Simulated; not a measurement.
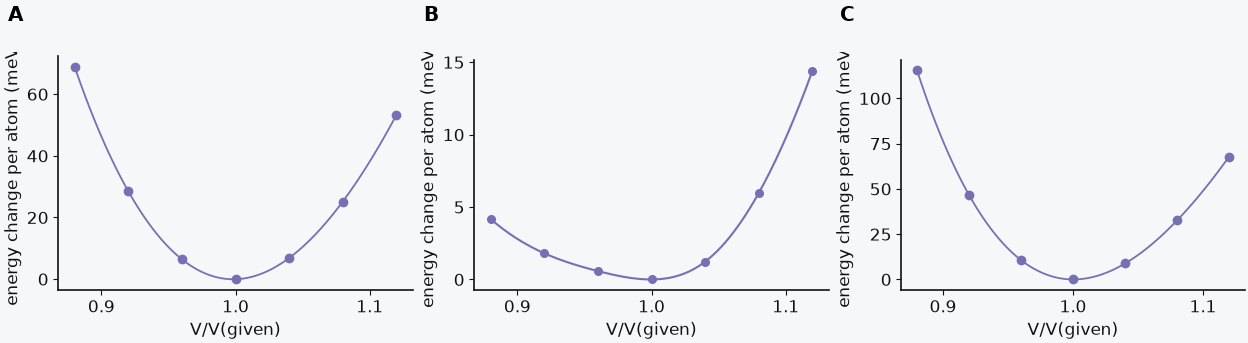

Each panel shows the energy change per atom against V/V(given) for one of these solids: Ag, Pm-3m (No. 221), 18.5 Å³/atom; Sc, Fd-3m (No. 227), 27.0 Å³/atom; Y, P6_3/mmc (No. 194), 30.0 Å³/atom.

Computed with an electronic-structure code: plane-wave DFT, scalar-relativistic PAW made under PBE with cores redone for the functional, no dispersion; the given relaxed cell is scaled uniformly, energy at zero smearing counts from the unscaled cell, pressure at the given Fermi-Dirac smearing is positive in compression. Level: LDA, no spin polarisation.

Question: Which panel belongs to which solid?

Answer: A is Y (energy change per atom from 0.00 meV to 68.98 meV, V0 29.92 Å³/atom, B0 44.8 GPa); B is Sc (energy change per atom from 0.00 meV to 14.42 meV); C is Ag (energy change per atom from 0 meV to 115 meV, V0 18.55 Å³/atom, B0 104 GPa).

Timing: 21 timed runs behind this took 0.71 to 2 s of wall time each (median 1.1 s), on 2 to 4 threads (processor not recorded). The program was a development build.
